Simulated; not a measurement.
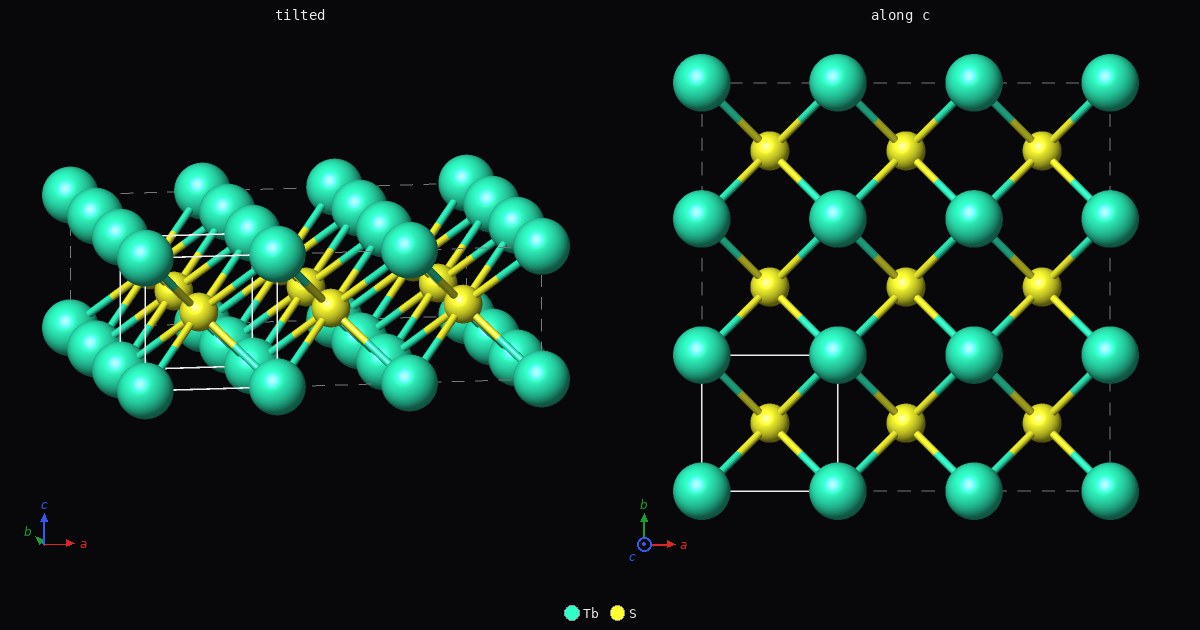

Structure drawing (ball-and-stick), viewed slightly off an axis and along the c axis. A block of 3×3×1 cells is shown, with one simulation cell in solid outline.

Input deck:
```yaml
crystal:
  lattice:
    - [3.4280401902, 0.0, 0.0]
    - [0.0, 3.4280401902, 0.0]
    - [0.0, 0.0, 3.4280401902]
  atoms:
    - { symbol: Tb, position: [0.0, 0.0, 0.0] }
    - { symbol: S, position: [0.5, 0.5, 0.5] }
basis:
  ecutwfc: 420
  ecutrho_ratio: 4
kpoints:
  mp_grid: { grid: [8, 8, 8] }
hamiltonian:
  xc: pbe
  hubbard: { sites: [{ species: Tb, l: f, u_eff: 6.0 }] }
scf:
  occupations: { method: gaussian, width: 0.05 }
output:
  forces: true
  stress: true
  eigenvalues: true
  populations: true
  hubbard: { sites: [{ species: Tb, l: f }] }
```
Run as:
```sh
dft run input.yaml --threads 2 --pin off --max-ram 2662MiB --backend cpu --events-out ev --progress --plain --runs-dir out
```

Computational set-up: DFT PBE+U, scalar-relativistic, plane waves, PAW, wavefunction cutoff 420 eV, the zone sampled with 8×8×8 points, Gaussian smearing of 0.05 eV, U_eff = 6.00 eV on Tb f, no spin polarisation (a spin-restricted run, not always the ground state).

Question: Metal, semiconductor or insulator?

Answer: No gap: in this calculation bands cross the Fermi level.

Question: What pressure does the calculation give for this cell?

Answer: The computed pressure is 4.6 GPa (compressed: it would expand).

The initial geometry was a structure type filled with these elements by a generator (whether the compound takes this form wasn't checked). Earlier steps of the study, as a rule a relaxation of our own, may have changed the cell and positions, so they can lie some per cent off the listed ones. It was run through an electronic-structure code as a DFT input.

At this level of theory the run's own cell isn't at rest (compressed, at 5 GPa), so its distances can differ from those at equilibrium, the more so the softer the solid.

Timing: the PBE+U single point behind this (2 atoms in its input) took 3.1 s of wall time on 2 threads of Arm Neoverse V2, with a peak memory of 0.34 GiB. The host was shared with other jobs. The program was a development build.
